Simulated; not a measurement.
**Run report: ZnCu2SnS4, band-structure calculation (part 2 of 2)**

The same run, continued: ZnCu2SnS4 (I-42m, 8 atoms in the cell); DFT, HSE06, plane waves, PAW, no spin polarisation; cutoff 420 eV, 4×4×4 k-mesh, Fermi–Dirac smearing of 0.02 eV. The structure was built on a prototype by a generator; it need not be a known phase. The geometry comes from this level: r2SCAN.

Geometry of the input (Å; fractional positions):
```
-2.7022  2.7022  5.4272
2.7022  -2.7022  5.4272
2.7022  2.7022  -5.4272
Cu 0.7500  0.2500  0.5000
Cu 0.2500  0.7500  0.5000
Zn 0.0000  0.0000  0.0000
Sn 0.5000  0.5000  0.0000
S  0.8904  0.8904  0.5151
S  0.1096  0.6247  -0.0000
S  0.6247  0.1096  0.0000
S  0.3753  0.3753  0.4849
```

```
hybrid outer 3: dexx = +5.408e-9 eV, tail = 1.42e-9 eV, Δε = 2.42e-4 eV (about 3.42e-5 eV left of the loop's levels), ΔF = 1.89e-4 eV/Å (tail 1.03e-4)
NSCF: frozen V_eff on 9 k-points
hybrid SCF converged: 3 outer / 20 inner (+9 warm-up), last move |dexx| = 5.41e-9 eV, tail = 1.42e-9 eV
Stability not checked: this state was not tested for a lower state beside it, because the functional holds exact exchange (a hybrid, or Hartree-Fock), whose exchange loop this test does not read (fock_operator; see scf.lower_state_search)
Free energy (F): -26210.380535 eV
Frozen-core exchange: fock
Harris-Foulkes:  -26210.380535 eV  (|F-HF|=4.58e-10)
Internal energy: -26210.380535 eV  (E = F + TS)
E sigma→0 (E₀):  -26210.380535 eV
Fermi energy:    8.064077 eV
--- Per-component energies (eV) ---
  E_band       = -1278.339978
  E_kinetic    = 1347.420387
  E_local      = -15015.652339  (includes V_loc(G=0)·N_el)
  E_nonlocal   = 1516.688559
  E_hartree    = 6788.403109
  E_xc         = -861.499187
  E_vxc        = -579.296143  (∫ρ·V_xc dr)
  E_exx        = -342.501824  (= α·E_x^exact, valence–valence)
  E_paw        = -11615.239756  (= ΣΔE_a)
  E_vpaw       = -1439.300686  (= ΣTr[D̂ρ^β])
  E_aug_tail   = 0.000183  (compensation charges beyond the density's cutoff)
  E_ewald      = -8028.075282
  E_core_change = 0.075614  (= ΣΔE_core)
  E_smearing   = -0.000000  (= −TS)
  E_closure    = 0.000000  (closes the sum)
  Σ components = -26210.380535   (vs F -26210.380535, Δ=0.00e0)
--- Forces (eV/Å), atoms counted from 1 ---
  atom   1  Cu     0.00000000    -0.00000000     0.00000000
  atom   2  Cu     0.00000000     0.00000000     0.00000000
  atom   3  Zn     0.00000000    -0.00000000     0.00000000
  atom   4  Sn     0.00000000     0.00000000     0.00000000
  atom   5  S     -0.17314951    -0.17314951    -0.30733934
  atom   6  S     -0.17314951     0.17314951     0.30733934
  atom   7  S      0.17314951    -0.17314951     0.30733934
  atom   8  S      0.17314951     0.17314951    -0.30733934
  max |Σ_I F_I| component: 1.11e-16 eV/Å
--- Stress (GPa, compression-positive) ---
        0.994401       0.000000       0.000000
        0.000000       0.994401       0.000000
        0.000000       0.000000       0.834715
  P = ⅓ Tr σ = 0.9412 GPa (9.412 kbar)
--- Band table (eV; the first three rows and the last of 13) ---
  k-point 0: bands = ["-109.3029", "-109.3028", "-65.1579", "-65.1579", "-65.1577", "-65.1577", "-65.1082", "-65.1081", "-16.7623", "-16.7623", "-16.7486", "-16.6681", "-16.6554", "-8.3102", "-6.6702", "-6.6432", "-6.6432", "-1.4773", "-1.2688", "-1.2688", "-1.2590", "-1.2054", "-0.5989", "1.2322", "1.7549", "2.2303", "2.8819", "2.8819", "2.9976", "3.2034", "3.2034", "3.4364", "4.1852", "4.1852", "4.9209", "4.9234", "4.9816", "4.9816", "5.0454", "5.3678", "5.4721", "7.3741", "7.4770", "7.4770", "8.6372", "10.3822", "11.8652", "12.2416", "12.2416", "12.8212"]
  k-point 1: bands = ["-109.3029", "-109.3029", "-65.1580", "-65.1579", "-65.1578", "-65.1577", "-65.1081", "-65.1081", "-16.7626", "-16.7625", "-16.7492", "-16.6678", "-16.6547", "-7.9622", "-6.9260", "-6.7992", "-6.6875", "-1.4800", "-1.2778", "-1.2623", "-1.2398", "-1.1890", "-0.6323", "1.2195", "1.5464", "2.3262", "2.5452", "2.9213", "3.0256", "3.2262", "3.3521", "3.4818", "3.8739", "4.0356", "4.9200", "4.9697", "5.0948", "5.2590", "5.7282", "5.7850", "5.9849", "6.2354", "6.5353", "7.2735", "9.6597", "11.4171", "11.9286", "12.3116", "12.4200", "13.3974"]
  k-point 2: bands = ["-109.3029", "-109.3029", "-65.1580", "-65.1580", "-65.1577", "-65.1577", "-65.1081", "-65.1081", "-16.7630", "-16.7626", "-16.7499", "-16.6676", "-16.6541", "-7.4673", "-7.0215", "-6.9827", "-6.9447", "-1.3385", "-1.3193", "-1.2822", "-1.2190", "-1.1747", "-0.9533", "0.8891", "1.0498", "2.1278", "2.6352", "3.1839", "3.2937", "3.3330", "3.3631", "3.9355", "3.9392", "4.0487", "4.9057", "4.9329", "5.2613", "5.5048", "5.7396", "5.8409", "5.9155", "6.8606", "6.8864", "6.9792", "9.0452", "11.2513", "11.5214", "12.8494", "13.1128", "13.8344"]
  k-point 12: bands = ["-109.3029", "-109.3029", "-65.1579", "-65.1579", "-65.1577", "-65.1577", "-65.1082", "-65.1081", "-16.7620", "-16.7620", "-16.7488", "-16.6680", "-16.6554", "-7.7780", "-7.3998", "-6.6584", "-6.6584", "-1.4757", "-1.3414", "-1.2885", "-1.2885", "-1.2232", "-0.6654", "1.5954", "1.8668", "2.7817", "2.8799", "2.8799", "3.2985", "3.2985", "3.3496", "3.3880", "4.6624", "4.6624", "4.7159", "4.9230", "5.0448", "5.2261", "5.2261", "5.3384", "5.7580", "5.9088", "6.6911", "6.6911", "9.7226", "10.4242", "10.4242", "10.6411", "11.8402", "12.6448"]
```

## File rho_z.tsv
```
# z_ang	rho[e/angstrom^3]
# format = dft-planar-average/11
# lattice	-2.702161960	2.702161960	5.427215458
# lattice	2.702161960	-2.702161960	5.427215458
# lattice	2.702161960	2.702161960	-5.427215458
# sites	8
# site	29	-0.000000000	2.702161960	2.713607729
# site	29	2.702161960	-0.000000000	2.713607729
# site	30	0.000000000	0.000000000	0.000000000
# site	50	0.000000000	0.000000000	5.427215458
# site	16	1.391974556	1.391974556	6.869238113
# site	16	1.391974556	-1.391974556	3.985192804
# site	16	-1.391974556	1.391974556	3.985192804
# site	16	1.310187403	1.310187403	1.442022655
0.000000	8.800290e-1
0.147503	8.472014e-1
0.295005	7.608955e-1
0.442508	6.491302e-1
0.590011	5.387630e-1
0.737514	4.447652e-1
0.885016	3.705504e-1
1.032519	3.136969e-1
1.180022	2.709056e-1
1.327524	2.400980e-1
1.475027	2.202410e-1
1.622530	2.107450e-1
1.770033	2.117609e-1
1.917535	2.246735e-1
2.065038	2.519790e-1
2.212541	2.976590e-1
2.360043	3.688380e-1
2.507546	4.768089e-1
2.655049	6.341485e-1
2.802552	8.452227e-1
2.950054	1.091178e0
3.097557	1.320384e0
3.245060	1.461577e0
3.392562	1.461577e0
3.540065	1.320384e0
3.687568	1.091178e0
3.835071	8.452227e-1
3.982573	6.341485e-1
4.130076	4.768089e-1
4.277579	3.688380e-1
4.425081	2.976590e-1
4.572584	2.519790e-1
4.720087	2.246735e-1
4.867589	2.117609e-1
5.015092	2.107450e-1
5.162595	2.202410e-1
5.310098	2.400980e-1
5.457600	2.709056e-1
5.605103	3.136969e-1
5.752606	3.705504e-1
5.900108	4.447652e-1
6.047611	5.387630e-1
6.195114	6.491302e-1
6.342617	7.608955e-1
6.490119	8.472014e-1
```

## File v_z.tsv
```
# z_ang	v_es[eV]	v_tot[eV]
# format = dft-planar-average/11
# xc	hse06
# density_cutoff_ev	1680
# datasets	Cu=:simpson_from_first_knot:soft:fock:shift=0	Zn=:simpson_from_first_knot:soft:fock:shift=0	Sn=:simpson_from_first_knot:soft:fock:shift=0	S=:simpson_from_first_knot:soft:fock:shift=0
# lattice	-2.702161960	2.702161960	5.427215458
# lattice	2.702161960	-2.702161960	5.427215458
# lattice	2.702161960	2.702161960	-5.427215458
# sites	8
# site	29	-0.000000000	2.702161960	2.713607729
# site	29	2.702161960	-0.000000000	2.713607729
# site	30	0.000000000	0.000000000	0.000000000
# site	50	0.000000000	0.000000000	5.427215458
# site	16	1.391974556	1.391974556	6.869238113
# site	16	1.391974556	-1.391974556	3.985192804
# site	16	-1.391974556	1.391974556	3.985192804
# site	16	1.310187403	1.310187403	1.442022655
0.000000	2.688788e0	-6.429584e0
0.147503	2.714226e0	-6.350879e0
0.295005	2.800877e0	-6.125263e0
0.442508	2.977997e0	-5.763548e0
0.590011	3.287594e0	-5.250323e0
0.737514	3.767978e0	-4.559508e0
0.885016	4.431331e0	-3.690775e0
1.032519	5.244431e0	-2.688545e0
1.180022	6.127578e0	-1.639594e0
1.327524	6.970981e0	-6.629967e-1
1.475027	7.662125e0	1.167640e-1
1.622530	8.100103e0	5.944683e-1
1.770033	8.199045e0	6.893152e-1
1.917535	7.918184e0	3.664513e-1
2.065038	7.282285e0	-3.433996e-1
2.212541	6.377606e0	-1.343978e0
2.360043	5.332682e0	-2.498848e0
2.507546	4.291576e0	-3.664993e0
2.655049	3.372567e0	-4.726978e0
2.802552	2.641767e0	-5.613744e0
2.950054	2.115138e0	-6.296453e0
3.097557	1.780054e0	-6.766157e0
3.245060	1.618093e0	-7.009265e0
3.392562	1.618093e0	-7.009265e0
3.540065	1.780054e0	-6.766157e0
3.687568	2.115138e0	-6.296453e0
3.835071	2.641767e0	-5.613744e0
3.982573	3.372567e0	-4.726978e0
4.130076	4.291576e0	-3.664993e0
4.277579	5.332682e0	-2.498848e0
4.425081	6.377606e0	-1.343978e0
4.572584	7.282285e0	-3.433996e-1
4.720087	7.918184e0	3.664513e-1
4.867589	8.199045e0	6.893152e-1
5.015092	8.100103e0	5.944683e-1
5.162595	7.662125e0	1.167640e-1
5.310098	6.970981e0	-6.629967e-1
5.457600	6.127578e0	-1.639594e0
5.605103	5.244431e0	-2.688545e0
5.752606	4.431331e0	-3.690775e0
5.900108	3.767978e0	-4.559508e0
6.047611	3.287594e0	-5.250323e0
6.195114	2.977997e0	-5.763548e0
6.342617	2.800877e0	-6.125263e0
6.490119	2.714226e0	-6.350879e0
```

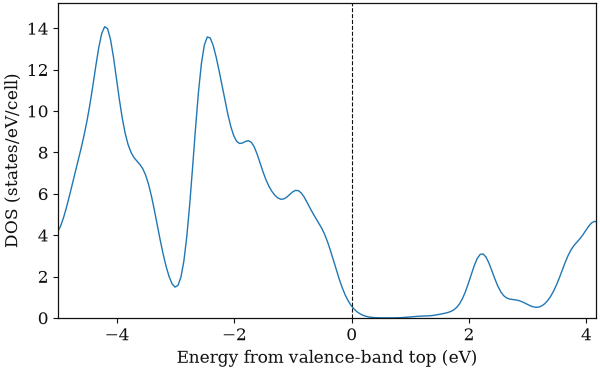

Fig. 1: Density of states (the curve is built from the levels of the k mesh with Gaussians 0.4 eV wide, which also blur the band edges), with energies from the valence-band top. There is a gap of 1.16 eV on the k-point mesh. Small ripples come from the finite k-point mesh.

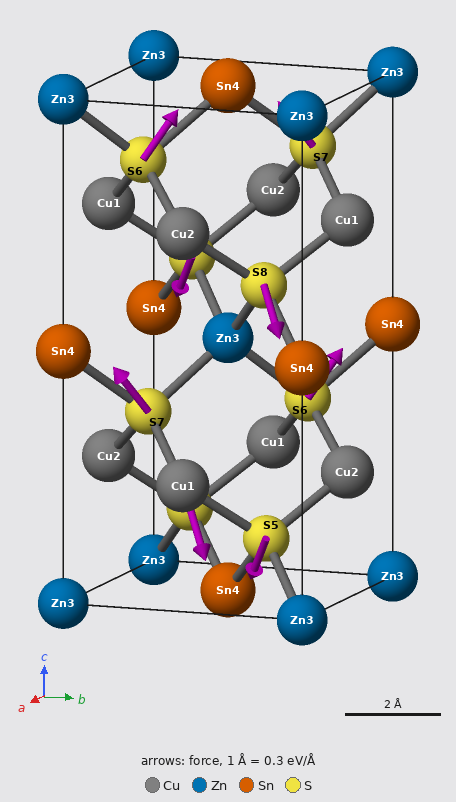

Fig. 2: Forces on the atoms as pink arrows (ball-and-stick view of the cell 2 times as large as that of the calculation, set on its symmetry axes, seen slightly off an axis; atoms are numbered from 1 in the order of the input). The largest act on all 4 S atoms (0.39 eV/Å). The geometry is not a stationary point of this energy.

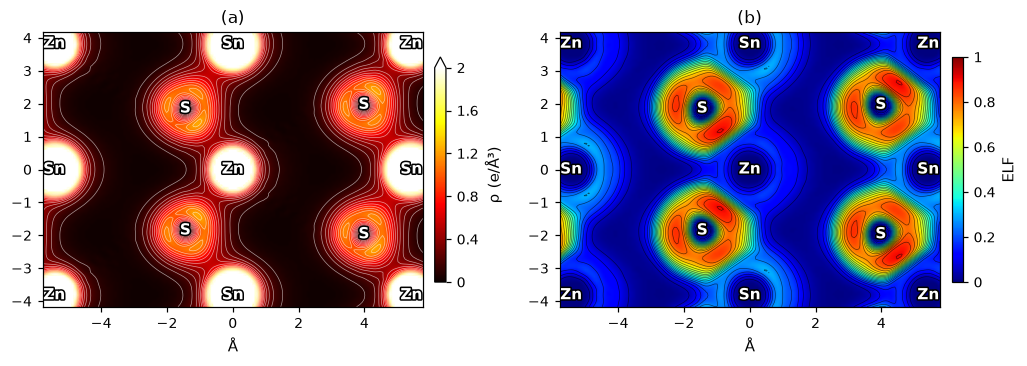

Fig. 3: (a) valence charge density (pseudo); (b) ELF on the (110) plane of the conventional cell. The section cuts through Zn, Sn and S sites. Zn–S (2.35 Å): ρ is about 0.5 e/Å³ halfway; the ELF is about 0.55 at the midpoint. Sn–S (2.44 Å): ρ at the midpoint is about 0.57 e/Å³; the ELF is about 0.60 at the midpoint. Away from the nuclei the density in this plane falls to 0.02 e/Å³ at its lowest. The plotted fields are those of the smooth pseudo-waves, so they aren't physical inside the PAW spheres.

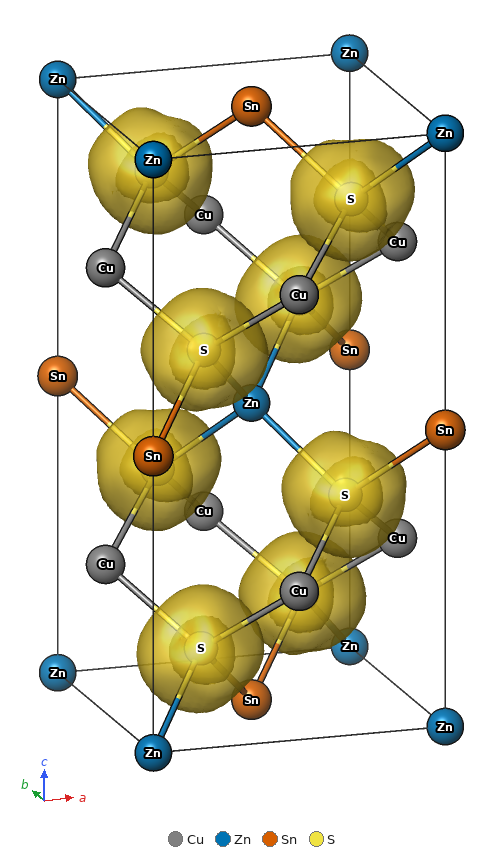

Fig. 4: Isosurface of the ELF at 0.75 (yellow), seen slightly off an axis. Core shells and regions of very low density are left out. Sticks mark near contacts. The outline is the cell set on symmetry axes. Profiles from the grid: Cu–S (2.30 Å): the ELF is about 0.45 at the midpoint. Zn–S (2.35 Å): the ELF is about 0.55 at the midpoint.

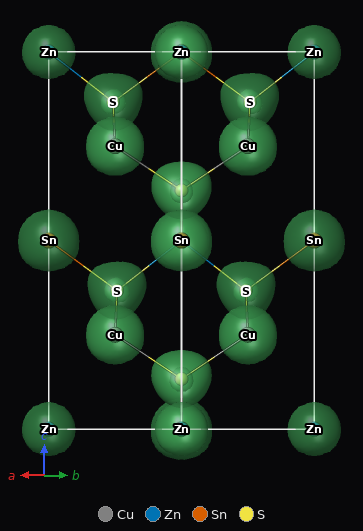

Fig. 5: Isosurface of the valence charge density (pseudo) at 0.8 e/Å³ (green), seen along [110]. Sticks mark near contacts. The outline is the cell set on symmetry axes. At this value the density breaks into separate islands; it holds about 70 % of the electrons treated as valence (semicore included). It is pinched off along the Cu–S (2.30 Å), Zn–S (2.35 Å) and Sn–S (2.44 Å) contacts. On the grid the lowest density along these lines, outside the cores, is 0.49 e/Å³ (Cu–S, 2.30 Å), 0.46 e/Å³ (Zn–S, 2.35 Å) and 0.56 e/Å³ (Sn–S, 2.44 Å).

The HSE06 single point behind this (8 atoms in its input) needed 2.1 min of wall time on 4 threads of Intel Xeon 6975P-C (Granite Rapids), with a peak memory of 3.5 GiB. Launch command: `dft run input.yaml --threads 4 --pin off --max-ram 7372MiB --backend cpu --events-out ev --progress --plain --runs-dir out`. The host was shared, and the program was a development build.
